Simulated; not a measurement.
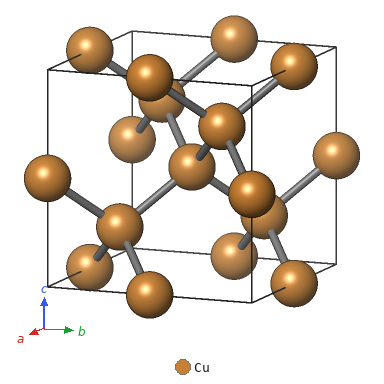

System: Cu, space group Fd-3m (No. 227). The picture shows the conventional cell.

Structure:
```xyz
2
Lattice="0.0000 2.6246 2.6246 2.6246 0.0000 2.6246 2.6246 2.6246 0.0000" Properties=species:S:1:pos:R:3 pbc="T T T"
Cu    0.6561    0.6561    0.6561
Cu    4.5930    4.5930    4.5930
```

How it was computed, with an electronic-structure code: plane-wave DFT, scalar-relativistic PAW made under PBE with cores redone for the functional, no dispersion; the given relaxed cell is scaled uniformly, energy at zero smearing counts from the unscaled cell, pressure at the given Fermi-Dirac smearing is positive in compression. Level: r2SCAN, no spin polarisation.

- wave cutoff: 500 eV
- smearing width: 0.1 eV
- k mesh: 12×12×12

V(given) is 18.08 Å³/atom.

Describe the result: the energy change per atom against V/V(given). The V/V(given) takes the values 0.88, 0.92, 0.96, 1.00, 1.04, 1.08, 1.12.

A third-order Birch–Murnaghan fit gives V0 = 18.07 Å³/atom, B0 = 65.6 GPa and B′ = 5.0. The energy change per atom is 68.51 meV at V/V(given) 0.88 and 42.70 meV at 1.12; the lowest computed point is at V/V(given) 1.00 (0.00 meV), in a single well.

```tsv
V/V(given)	energy change per atom (meV)
0.88	68.51
0.92	27.84
0.96	6.36
1.00	0.00
1.04	5.56
1.08	20.47
1.12	42.70
```

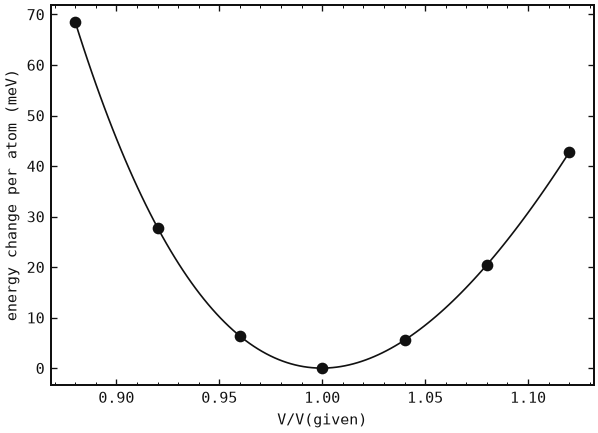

Timing: 7 timed runs behind this (r2SCAN equation of state; inputs of 2 atoms) took 11 to 15 s of wall time each (median 12 s), on one thread of Intel Xeon Platinum 8259CL (Skylake/Cascade Lake). Launch command: `dft run input.yaml --threads 1 --pin off --max-ram 3584MiB --backend cpu --events-out ev --progress --plain --runs-dir out`. The hosts were shared with other jobs. The program was a development build.
